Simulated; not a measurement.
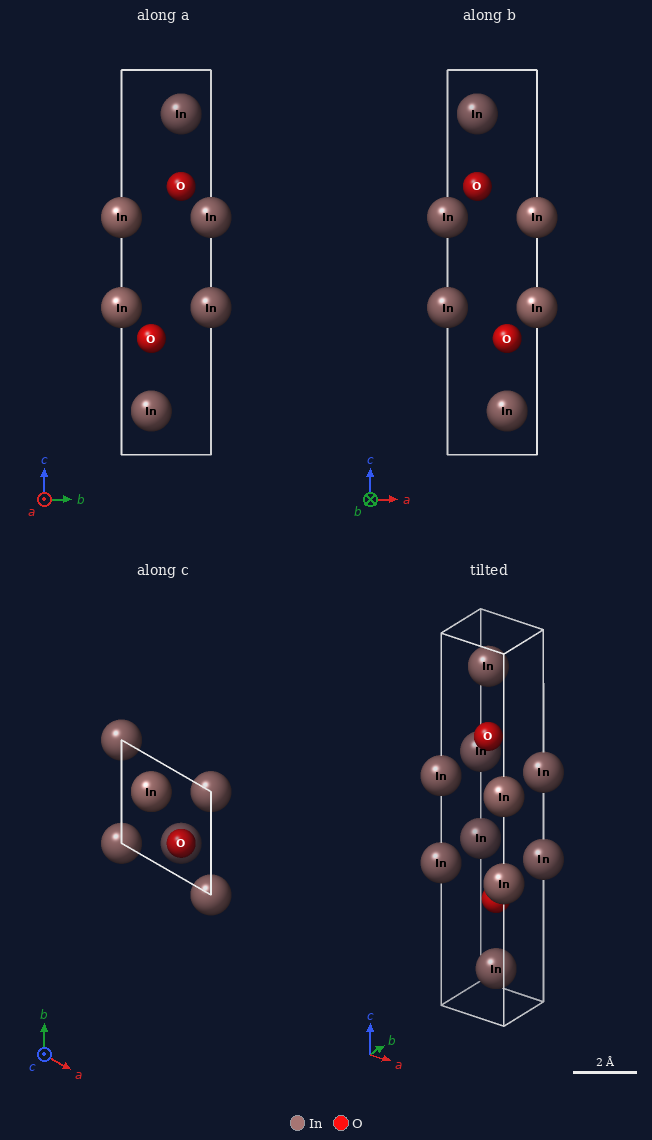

Crystal structure, spheres-only style, seen along the a axis, along the b axis, along the c axis and slightly off an axis. The frame is the conventional unit cell; atoms at its boundary are shown with their periodic copies.

Lattice parameters: a = 3.308 Å, b = 3.308 Å, c = 12.330 Å, α = 90.00°, β = 90.00°, γ = 120.00°. Put a along x and b in the xy plane.

Q: Record the structure as a POSCAR file, with free fractional coordinates to two decimals.

A:
```
In O
1.0
     3.308    0.000    0.000
    -1.654    2.865    0.000
     0.000    0.000   12.330
In O
4 2
Direct
  0.00 0.00 0.38
  0.00 0.00 0.62
  0.6667 0.3333 0.11
  0.3333 0.6667 0.89
  0.6667 0.3333 0.30
  0.3333 0.6667 0.70
```

The cell started as a structure type filled with these elements by a generator (whether the compound takes this form wasn't checked). Earlier steps of the study may have refined or changed the cell and positions. The program was used for an electronic-structure calculation on it.

The LDA single point behind this (6 atoms in its input) needed 7.4 s (wall time) on 2 threads of Arm Neoverse V2, with a peak memory of 0.52 GiB. The host was shared, so the time is rough. The program was a development build.
